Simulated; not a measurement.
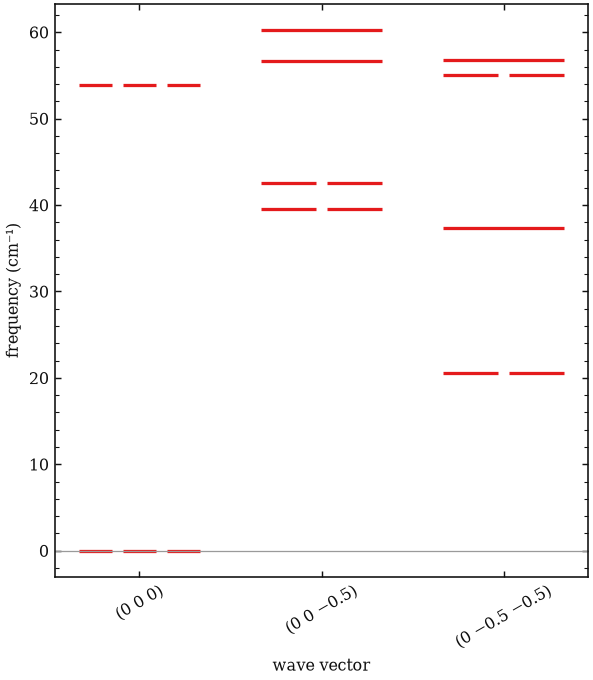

The picture above shows the phonon frequencies at several wave vectors (in fractions of the reciprocal vectors of the given cell). Imaginary frequencies are drawn as negative.

Method: harmonic phonon frequencies at the irreducible points of a q mesh with atoms at rest in the given cell, q in fractions of the reciprocal cell vectors, no long-range term at q = 0, imaginary frequencies are negative, the first points where there are many; plane waves with PAW datasets. Level: PBE, no spin polarisation.

For which of these solids was it computed?
A. KH, Fm-3m (No. 225), 23.1 Å³/atom
B. CsI, Fm-3m (No. 225), 60.6 Å³/atom
C. NaF, Fm-3m (No. 225), 13.0 Å³/atom

Answer. B, CsI: modes from 0.0 to 60.2 cm⁻¹. The others give: KH, modes from 0.0 to 755.3 cm⁻¹; NaF, modes from 0.0 to 366.3 cm⁻¹.

Time and hardware: 3 timed runs behind this (PBE phonon) took 99 s to 2.8 min of wall time each, on one thread of Arm Neoverse V1. The hosts were shared with other jobs. The program was a development build.
